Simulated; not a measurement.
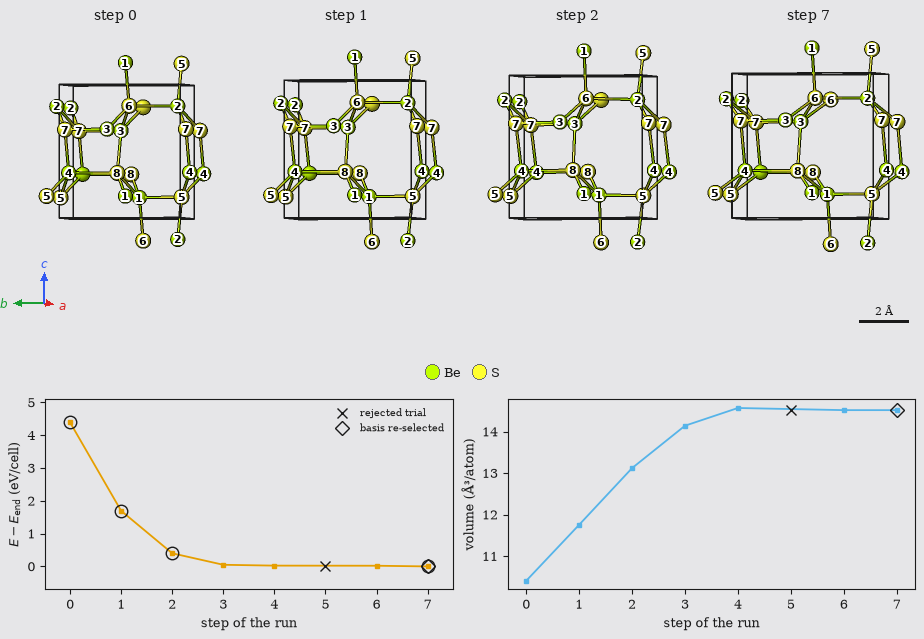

Frames of a relaxation of a crystal of BeS (a generated structure, set up in P2_12_12_1) (coarse preliminary run), marked on the history of the run. A ball-and-stick model of the cell of the calculation, seen from a free direction.

Computed with an electronic-structure code, DFT PBE, scalar-relativistic, plane waves, PAW. (plane-wave cutoff 420 eV; k-point mesh 6 × 4 × 4; occupations gaussian; smearing width 0.1 eV; no spin polarisation; cell and atoms relaxed; force threshold 0.04 eV/Å; at most 70 steps)

**What happens along the run?**

The largest moves relative to the cell, 0.13 Å, are those of Be1, Be2, Be3 and Be4. Be4 goes along [−1 −2 −1]. Largest moves by element: Be 0.13 Å, S 0.11 Å. The drawn cell changes as follows: a 2.991 → 3.293 Å (+10.1 %), b 5.070 → 5.922 Å (+16.8 %), c 5.489 → 5.954 Å (+8.5 %); the volume changes by +39.5 %. Some distances before and after: S5–S8 2.836 → 3.216 Å, S5–S7 2.900 → 3.217 Å, Be1–S6 1.934 → 2.197 Å, Be1–S8 1.900 → 2.110 Å. Bond angles that change, for instance: S6–Be2–S7 125.6° → 134.4°, Be2–S6–Be3 125.6° → 134.3°, S5–Be2–S7 143.1° → 134.5°. The space group stays P2_12_12_1 (No. 19). After 5 accepted moves (7 points after the start) the energy has fallen by 4.392 eV per cell of the calculation. Largest force component: 0.59 eV/Å at the start, 0.0024 eV/Å at the end. Pressure: 54.05 GPa at the start and 0.22 GPa at the end. The line search rejected the trial step at point 5 of the run, counted from 0. At 1 point the geometry stayed and the basis and grid were re-selected for the new cell (energy shift of 21.1 meV per cell of the calculation at most each time). From step 0 to 1: Be atoms move most (0.04 Å), volume +13.0 %, energy −2.696 eV per cell of the calculation. From step 1 to 2: Be atoms move most (0.05 Å), volume +11.6 %, energy −1.295 eV per cell of the calculation. From step 2 to 7: S atoms move most (0.10 Å), volume +10.6 %, energy −0.401 eV per cell of the calculation.

Time and hardware: the PBE cell relaxation behind this (8 atoms in its input) took 40 s of wall time on one thread of Intel Xeon Platinum 8488C (Sapphire Rapids), with a peak memory of 0.45 GiB. Launch command: `dft run input.yaml --threads 1 --pin off --max-ram 2560MiB --backend cpu --events-out ev --progress --plain --runs-dir out`. The host was shared, and the program was a development build.
